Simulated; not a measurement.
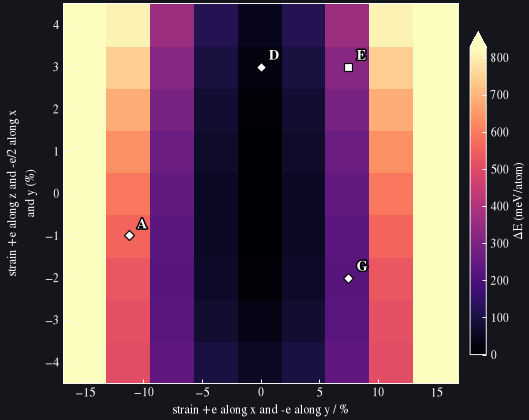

ThSb (Fm-3m, No. 225; 2 atoms in the cell). The energy is mapped over two homogeneous strains (x, y and z along the cube axes). The first coordinate is: strain +e along x and -e along y; the second: strain +e along z and -e/2 along x and y. Nothing is relaxed (symmetry fixes all fractional coordinates). The grid has 9 × 9 points; 45 points were computed and 36 follow by symmetry. Points are written as (first, second). Energies: meV/atom, counted from the lowest grid point. Computed with DFT PBEsol, scalar-relativistic, plane waves, PAW. Settings: cutoff 420 eV, k-mesh 12×12×12, gaussian smearing 0.15 eV, no spin polarisation.

In the figure: one coloured cell a grid point, one colour for all values above the top of the scale, lettered points.

> Which space group has the cell at each letter?

A: Fmmm; D: I4/mmm; E: Fmmm; G: Fmmm.

> What kind of point is each of A, E, G: minimum, saddle, maximum or slope?

A: on a slope; E: on a slope; G: on a slope. (In these two coordinates alone; a stationary point may lie a little off the grid point.)

> Rank the lettered points by energy, lowest first.

D (26 meV/atom), G (226 meV/atom), E (323 meV/atom), A (558 meV/atom).

Cost: the run behind this (2 atoms in its input) took 6 min on 2 threads of Arm Neoverse V1. The command was `dft run input.yaml --threads 2 --pin off --max-ram 5120MiB --backend cpu --events-out ev --progress --plain --runs-dir out`. The host was shared, and the program was a development build.
